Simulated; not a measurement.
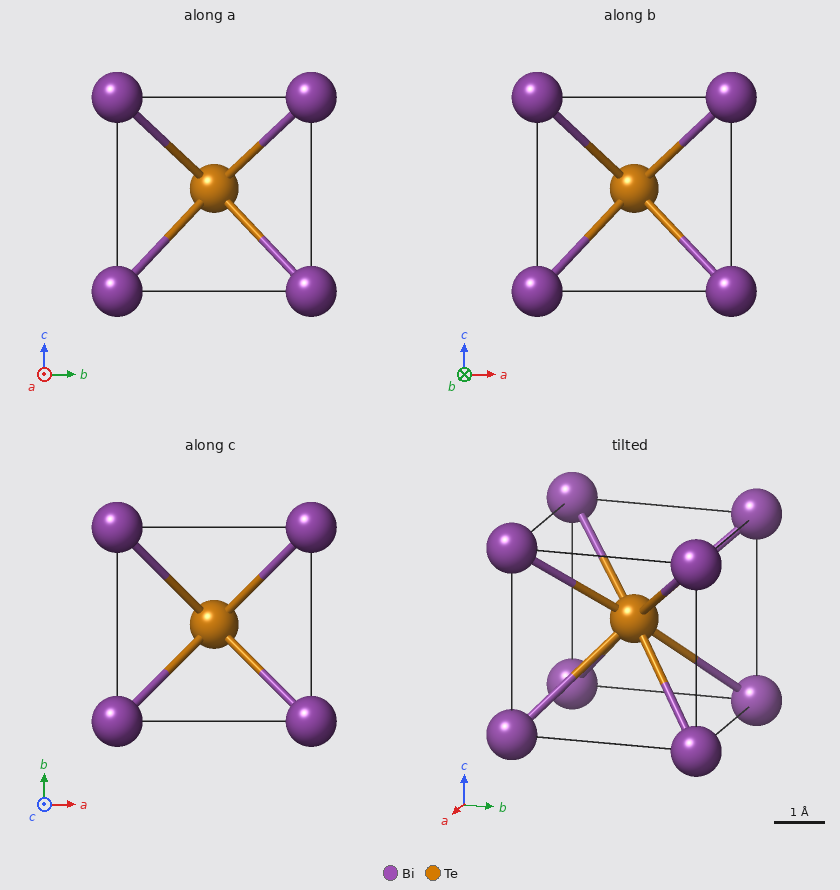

The figure gives a ball-and-stick picture of the atoms, viewed along the a axis, along the b axis, along the c axis and slightly off an axis. Thin lines show the conventional unit cell, with boundary atoms drawn in all their periodic places.

Lattice parameters: a = 3.9041 Å, b = 3.9041 Å, c = 3.9041 Å, α = 90.000°, β = 90.000°, γ = 90.000°.

Express the structure as a CIF with its space group and independent sites, with free fractional coordinates to two decimals.

```cif
data_structure
_symmetry_space_group_name_H-M 'P 4 m m'
_symmetry_Int_Tables_number 99
_cell_length_a 3.9041
_cell_length_b 3.9041
_cell_length_c 3.9041
_cell_angle_alpha 90.000
_cell_angle_beta 90.000
_cell_angle_gamma 90.000
_cell_volume 59.51
loop_
_atom_site_label
_atom_site_type_symbol
_atom_site_symmetry_multiplicity
_atom_site_Wyckoff_symbol
_atom_site_fract_x
_atom_site_fract_y
_atom_site_fract_z
_atom_site_occupancy
Bi1 Bi 1 a 0.00 0.00 0.00 1
Te1 Te 1 b 0.50 0.50 0.53 1
```

Starting structure: a structure type filled with these elements by a generator (whether the compound takes this form wasn't checked). The cell was then strained or its atoms displaced on purpose. It went into a calculation with the program.

Time and hardware: the r2SCAN single point behind this (2 atoms in its input) needed 19 s on 2 threads of Arm Neoverse V2, with a peak memory of 0.56 GiB. Command: `dft run input.yaml --threads 2 --pin off --max-ram 2662MiB --backend cpu --events-out ev --progress --plain --runs-dir out`. The host was shared, and the program was a development build.
